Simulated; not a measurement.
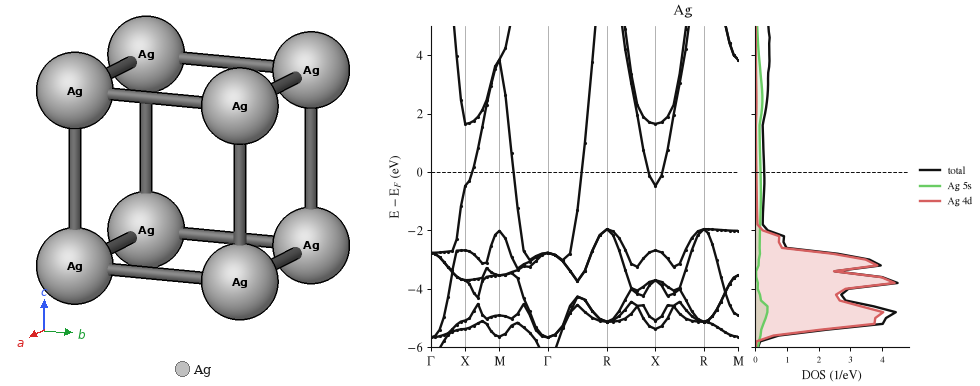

Band structure and density of states, beside the structure. Energies are counted from the Fermi level. The path runs straight from each named point to the next. The partial curves are projected on atomic shells; they sum to less than the total at higher energies, where shells without a projector contribute.

The input:

```
crystal:
  lattice:
    - [2.7514544664, 0.0, 0.0]
    - [0.0, 2.7514544664, 0.0]
    - [0.0, 0.0, 2.7514544664]
  atoms:
    - { symbol: Ag, position: [0.0, 0.0, 0.0] }
kpoints:
  mp_grid: { grid: [12, 12, 12] }
  band_path:
    path:
      - [0.0, 0.0, 0.0]
      - [0.0, 0.5, 0.0]
      - [0.5, 0.5, 0.0]
      - [0.0, 0.0, 0.0]
      - [0.5, 0.5, 0.5]
      - [0.0, 0.5, 0.0]
      - [0.5, 0.5, 0.5]
      - [0.5, 0.5, 0.0]
    npoints: 8
scf:
  occupations: { method: fermi_dirac, width: 0.05 }
hamiltonian:
  xc: pbe
  pseudopotentials: { kind: all_electron, lapw: { basis_error: 0.00025 } }
output:
  forces: true
  stress: true
  eigenvalues: true
  populations: true
  dos: { projected: true, de: 0.2, e_range: [-14, 8] }
```

**Metal, semiconductor or insulator?**

A metal: 1 band crosses the Fermi level along this path.

**On which lines of the path do bands cross the Fermi level?**

Bands cross the Fermi level on X–M, M–Γ, Γ–R, R–X and X–R, and not on Γ–X and R–M.

The run behind this took 14 s (wall time) on one thread (processor not recorded). The program was a development build.
